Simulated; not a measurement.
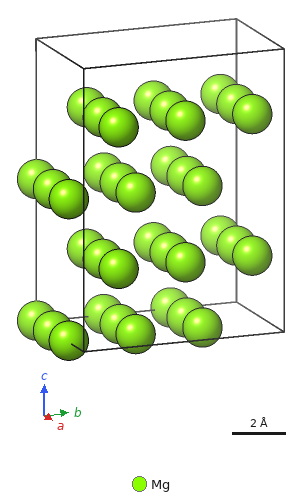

Starting frame of a dynamics run of a 36-atom cell of Mg. The cell was cut from the hcp crystal. The picture is a spheres-only view of the simulation cell, seen slightly off an axis.

All numbers below come from DFT PBE, scalar-relativistic, plane waves, PAW.

The input:
```yaml
crystal:
  lattice:
    - [10.08925, 0.0, 0.0]
    - [-5.044625, 8.737547, 0.0]
    - [0.0, 0.0, 10.923295]
  atoms:
    - { symbol: Mg, position: [0.0, 0.0, 0.0] }
    - { symbol: Mg, position: [0.1111111, 0.2222222, 0.25] }
    - { symbol: Mg, position: [0.0, 0.0, 0.5] }
    - { symbol: Mg, position: [0.1111111, 0.2222222, 0.75] }
    - { symbol: Mg, position: [0.0, 0.3333333, 0.0] }
    - { symbol: Mg, position: [0.1111111, 0.5555556, 0.25] }
    - { symbol: Mg, position: [0.0, 0.3333333, 0.5] }
    - { symbol: Mg, position: [0.1111111, 0.5555556, 0.75] }
    - { symbol: Mg, position: [0.0, 0.6666667, 0.0] }
    - { symbol: Mg, position: [0.1111111, 0.8888889, 0.25] }
    - { symbol: Mg, position: [0.0, 0.6666667, 0.5] }
    - { symbol: Mg, position: [0.1111111, 0.8888889, 0.75] }
    - { symbol: Mg, position: [0.3333333, 0.0, 0.0] }
    - { symbol: Mg, position: [0.4444444, 0.2222222, 0.25] }
    - { symbol: Mg, position: [0.3333333, 0.0, 0.5] }
    - { symbol: Mg, position: [0.4444444, 0.2222222, 0.75] }
    - { symbol: Mg, position: [0.3333333, 0.3333333, 0.0] }
    - { symbol: Mg, position: [0.4444444, 0.5555556, 0.25] }
    - { symbol: Mg, position: [0.3333333, 0.3333333, 0.5] }
    - { symbol: Mg, position: [0.4444444, 0.5555556, 0.75] }
    - { symbol: Mg, position: [0.3333333, 0.6666667, 0.0] }
    - { symbol: Mg, position: [0.4444444, 0.8888889, 0.25] }
    - { symbol: Mg, position: [0.3333333, 0.6666667, 0.5] }
    - { symbol: Mg, position: [0.4444444, 0.8888889, 0.75] }
    - { symbol: Mg, position: [0.6666667, 0.0, 0.0] }
    - { symbol: Mg, position: [0.7777778, 0.2222222, 0.25] }
    - { symbol: Mg, position: [0.6666667, 0.0, 0.5] }
    - { symbol: Mg, position: [0.7777778, 0.2222222, 0.75] }
    - { symbol: Mg, position: [0.6666667, 0.3333333, 0.0] }
    - { symbol: Mg, position: [0.7777778, 0.5555556, 0.25] }
    - { symbol: Mg, position: [0.6666667, 0.3333333, 0.5] }
    - { symbol: Mg, position: [0.7777778, 0.5555556, 0.75] }
    - { symbol: Mg, position: [0.6666667, 0.6666667, 0.0] }
    - { symbol: Mg, position: [0.7777778, 0.8888889, 0.25] }
    - { symbol: Mg, position: [0.6666667, 0.6666667, 0.5] }
    - { symbol: Mg, position: [0.7777778, 0.8888889, 0.75] }
basis:
  ecutwfc: 420.0
kpoints:
  mp_grid: { grid: [1, 1, 1] }
hamiltonian:
  xc: pbe
scf:
  occupations: { method: fermi_dirac, width: 0.16 }
  lower_state_search: "off"
md:
  timestep: 2
  n_steps: 250
  ensemble: nvt_langevin
  temperature: 1800.0
  initial_velocities: maxwell_boltzmann
  seed: 774713
  friction: 0.02
```

Command:
```bash
dft run input.yaml --threads 4 --pin off --max-ram 10240MiB --backend cpu --events-out ev --progress --plain --runs-dir out
```

Q: What does the trajectory do?

A: Over the second half the temperature averages 1776 K (spread ±202 K). The potential energy in the second half lies on average 223 meV per atom above the first frame. Root-mean-square distances from the starting positions over the second half, with the common drift of all atoms taken out: Mg 1.19 Å. That is a large part of the typical shortest distance between atoms in the first frame, about 3.4 Å and still growing: the atoms leave their places as in a liquid, so the crystal loses its order.

Along the run (each row but the first and the last is the mean over the interval that it begins):

```json
{"time (fs)": "0.0", "potential energy (meV/atom)": "0.0", "T (K)": "1750"}
{"time (fs)": "50.0", "potential energy (meV/atom)": "197.3", "T (K)": "1756"}
{"time (fs)": "100.0", "potential energy (meV/atom)": "224.6", "T (K)": "1993"}
{"time (fs)": "150.0", "potential energy (meV/atom)": "199.9", "T (K)": "1989"}
{"time (fs)": "200.0", "potential energy (meV/atom)": "211.9", "T (K)": "1897"}
{"time (fs)": "250.0", "potential energy (meV/atom)": "221.0", "T (K)": "1848"}
{"time (fs)": "300.0", "potential energy (meV/atom)": "220.8", "T (K)": "1623"}
{"time (fs)": "350.0", "potential energy (meV/atom)": "209.7", "T (K)": "1716"}
{"time (fs)": "400.0", "potential energy (meV/atom)": "213.0", "T (K)": "1897"}
{"time (fs)": "450.0", "potential energy (meV/atom)": "252.1", "T (K)": "1805"}
{"time (fs)": "500.0", "potential energy (meV/atom)": "232.4", "T (K)": "1577"}
```

The paths of the atoms:

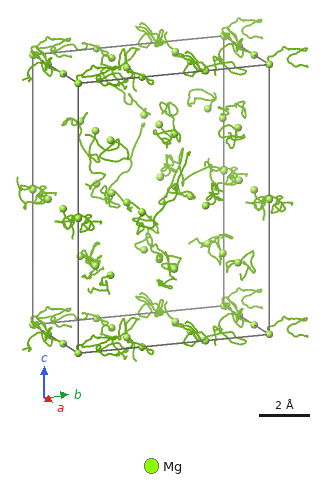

Limits of the set-up: the k-point mesh may be coarse for a cell with partly filled bands.

The run took 6.4 min on 4 threads of Intel(R) Xeon(R) 6975P-C (Granite Rapids), on a shared host, peak memory 1 GiB.
